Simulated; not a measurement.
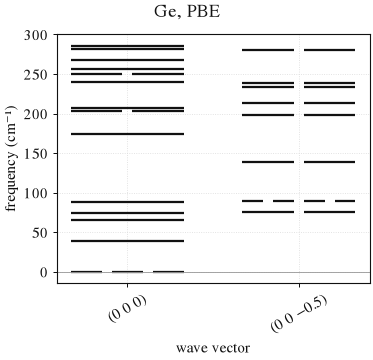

Computed with an electronic-structure code: harmonic phonon frequencies at the irreducible points of a q mesh with atoms at rest in the given cell, q in fractions of the reciprocal cell vectors, no long-range term at q = 0, imaginary frequencies are negative, the first points where there are many; plane waves with PAW datasets. Level: PBE, no spin polarisation.

```
       setting            value
   wave cutoff           420 eV
        k mesh           8×8×10
   occupations      Fermi–Dirac
smearing width          0.15 eV
      pressure            0 GPa
 phonon method  linear response
        q mesh            1×1×2
```

The given structure:
```yaml
crystal:
  lattice:
    - [3.02359, -6.30899, 0.00000]
    - [3.02359, 6.30899, 0.00000]
    - [0.00000, 0.00000, 4.06283]
  atoms:
    - { symbol: Ge, position: [0.01129, 0.40169, 0.25000] }
    - { symbol: Ge, position: [0.40169, 0.01129, 0.75000] }
    - { symbol: Ge, position: [0.59831, 0.98871, 0.25000] }
    - { symbol: Ge, position: [0.98871, 0.59831, 0.75000] }
    - { symbol: Ge, position: [0.44443, 0.55557, 0.25000] }
    - { symbol: Ge, position: [0.55557, 0.44443, 0.75000] }
```

**Figure.** Phonon frequencies at several wave vectors (in fractions of the reciprocal vectors of the given cell) for Ge, space group Cmcm (No. 63). Imaginary frequencies are drawn as negative.

No frequency is imaginary, so the structure is stable to these displacements at the wave vectors computed. The highest mode among the wave vectors computed lies at 286.0 cm⁻¹, at (0 0 0).

Limits of the calculation: metal sensitive to the k mesh.

Cost: the PBE phonon run behind this needed 7.3 min on 4 threads of Arm Neoverse V2, with a peak memory of 4 GiB. Command: `dft run input.yaml --threads 4 --pin off --max-ram 8192MiB --backend cpu --events-out ev --progress --plain --runs-dir out`. The host was shared, and the program was a development build.
